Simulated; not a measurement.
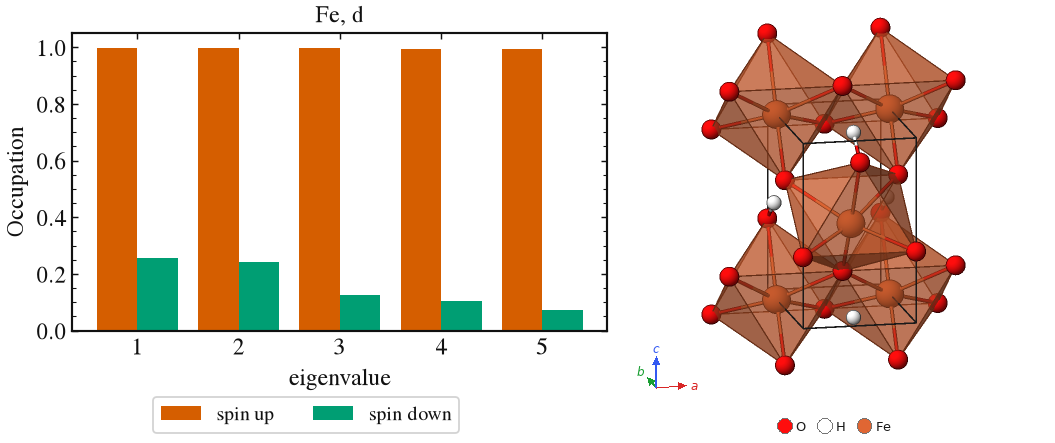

Eigenvalues of the local occupation matrix of the d shell (Löwdin-orthogonalised atomic projectors). The structure is drawn too.

System: FeHO₂, space group Pmn2_1, 8 atoms in the cell, a structure borrowed from another compound.

```
O H Fe
1.0
     4.81665    0.00000    0.00000
     0.00000    4.28191    0.00000
     0.00000    0.00000    2.92874
O H Fe
4 2 2
Direct
  0.61600 0.99100 0.00000
  0.11600 0.00900 0.50000
  0.30600 0.48600 0.00000
  0.80600 0.51400 0.50000
  0.49200 0.17800 0.00000
  0.99200 0.82200 0.50000
  0.00000 0.25000 0.00000
  0.50000 0.75000 0.50000
```

Computed with an electronic-structure code: DFT with r2SCAN, PAW plane waves, Ueff = 2.1 eV on Fe d, spin-polarised, 4×4×6 k mesh, 500 eV cutoff, Fermi-Dirac smearing of 0.015 eV.

**How many states of the shell are filled, counting eigenvalues over 0.6?**

Counting eigenvalues over 0.6 as filled, Fe has 5 filled d states (d⁵), 5 up and 0 down, high spin; the eigenvalues sum to 5.8. The small eigenvalues come from mixing with neighbours' orbitals.

This magnetic state lies 73 meV an atom above the lowest one found. The structure was built from a prototype or by substitution, so it need not be a known phase. The cell is at 33 GPa in this functional.

Timing: the run behind this (8 atoms in its input) took 2 min (wall time) on one thread (processor not recorded). The program was a development build.
